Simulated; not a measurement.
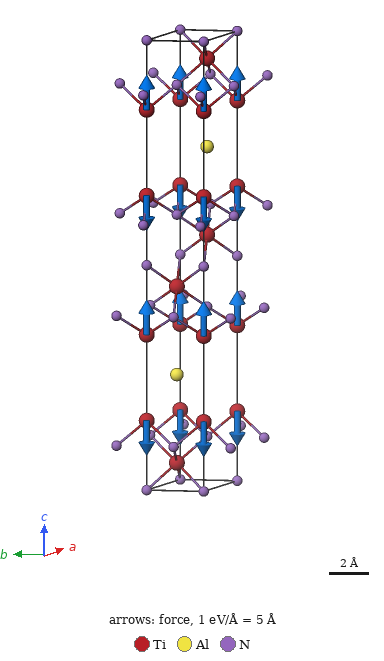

Starting geometry of a crystal of Ti$_{4}$AlN$_{3}$ (a generated structure, set up in P6_3/mmc) with the computed forces as blue arrows. The picture is a ball-and-stick view of the cell of the calculation, seen from a free direction.

Level of theory: DFT, PBE, plane-wave PAW, default files, scalar-relativistic, frozen cores. Settings: plane-wave cutoff 420 eV; k-point mesh 14 × 14 × 2; occupations fermi dirac; smearing width 0.05 eV; no spin polarisation; potentials kind: paw, frozen_core: stored; atoms relaxed in a fixed cell; force threshold 0.02 eV/Å; at most 60 steps.

Question: Is this structure relaxed? If not, where do the atoms go?

Answer: It isn't relaxed: the largest force vector, on Ti atoms, is 0.38 eV/Å. The final displacements follow the starting forces only in part (cosine between the two patterns 0.83). After 3 geometry steps the energy has fallen by 1.9 meV per atom. Largest force component: 0.38 eV/Å at the start, 0.012 eV/Å at the end. The largest moves, 0.039 Å, are those of Ti atoms. Largest moves by element: Ti 0.039 Å, N 0.025 Å. Al stays in place. The cell doesn't change. Some distances before and after: Ti–Ti 3.120 → 3.097 Å, Ti–Ti 2.974 → 2.954 Å, N–Ti 2.161 → 2.153 Å, N–Ti 2.088 → 2.080 Å. The space group stays P6_3/mmc (No. 194). Cost: 16 s on 4 threads of AMD EPYC 9R45 96-Core Processor (Zen 5) (shared host), peak memory 1.1 GiB.
